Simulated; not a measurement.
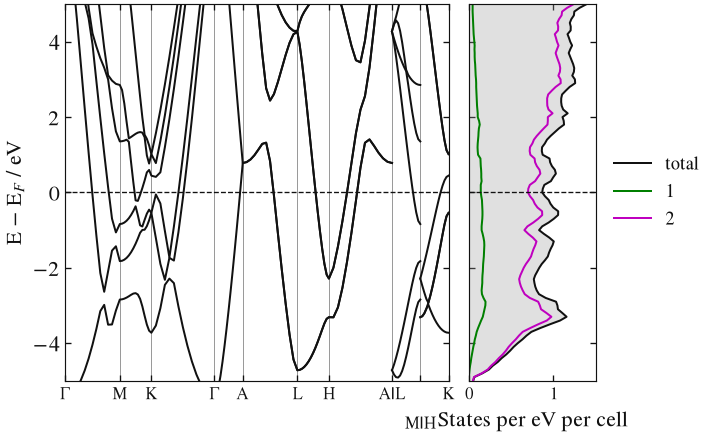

Band structure and density of states. Energies are counted from the Fermi level. The partial curves are projected on Löwdin-orthogonalised atomic shells.

The material is Ge, space group P6_3/mmc (No. 194), 2 atoms in the cell; a = 2.99 Å, b = 2.99 Å, c = 5.00 Å, α = 90.00°, β = 90.00°, γ = 120.00°.

Level of theory: DFT PBE, scalar-relativistic, plane waves, PAW, no spin polarisation, 24×24×12 k mesh, Gaussian smearing of 0.1 eV.

The numbered curves are projections. Which is which? The candidates: Ge 4p, Ge 4s.

1 is Ge 4s; 2 is Ge 4p.

Does this material conduct, going by its bands?

A metal: 4 bands cross the Fermi level along this path.

The structure is an invented one, so it need not be a known or stable phase.

Time and hardware: the PBE single point behind this (2 atoms in its input) took 43 s of wall time on one thread of Arm Neoverse V2, with a peak memory of 0.58 GiB. The host was shared with other jobs. The program was a development build.
